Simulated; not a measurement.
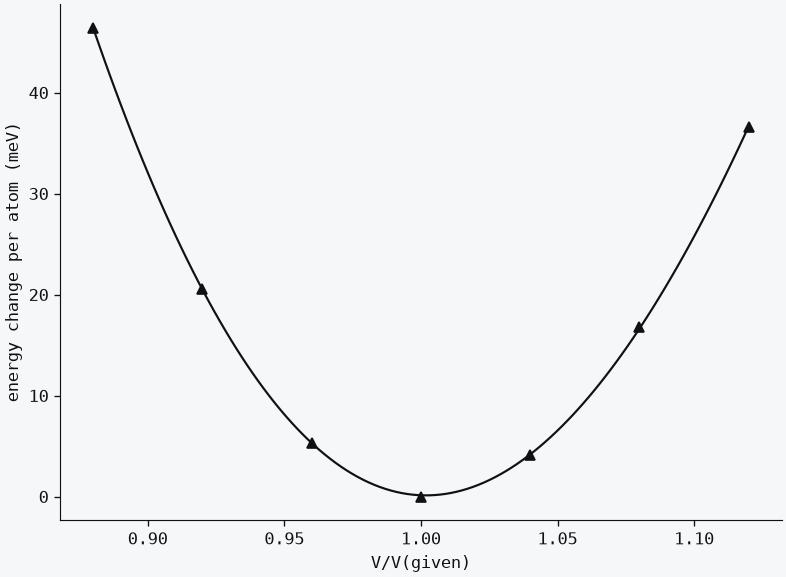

The plot gives the computed energy change per atom against V/V(given).

Computed with an electronic-structure code: plane-wave DFT, scalar-relativistic PAW made under PBE with cores redone for the functional, no dispersion; the given relaxed cell is scaled uniformly, energy at zero smearing counts from the unscaled cell, pressure at the given Fermi-Dirac smearing is positive in compression. Level: r2SCAN, spin-polarised. The state reached is ferromagnetic.

Q: For which of these solids was it computed?
A. Ir, Im-3m (No. 229), 14.8 Å³/atom
B. Pt, Fd-3m (No. 227), 23.6 Å³/atom
C. Ti, Fd-3m (No. 227), 28.6 Å³/atom

A: C, Ti: energy change per atom from 0.00 meV to 46.38 meV, V0 28.67 Å³/atom, B0 32.2 GPa. The others give: Pt, energy change per atom from 0 meV to 174 meV, V0 23.63 Å³/atom, B0 126 GPa; Ir, energy change per atom from 0 meV to 286 meV, V0 14.82 Å³/atom, B0 325 GPa.

For Ir, limits of the calculation: search for a lower magnetic state is off.

For Pt, limits of the calculation: search for a lower magnetic state is off.

For Ti, limits of the calculation: search for a lower magnetic state is off.

Timing: 21 timed runs behind this (r2SCAN equation of state) took 6.5 to 36 s of wall time each (median 15 s), on 2 threads of various AMD EPYC, Arm Neoverse and Intel Xeon processors. Launch command: `dft run input.yaml --threads 2 --pin off --max-ram 6144MiB --backend cpu --events-out ev --progress --plain --runs-dir out`. The hosts were shared, and the program was a development build.
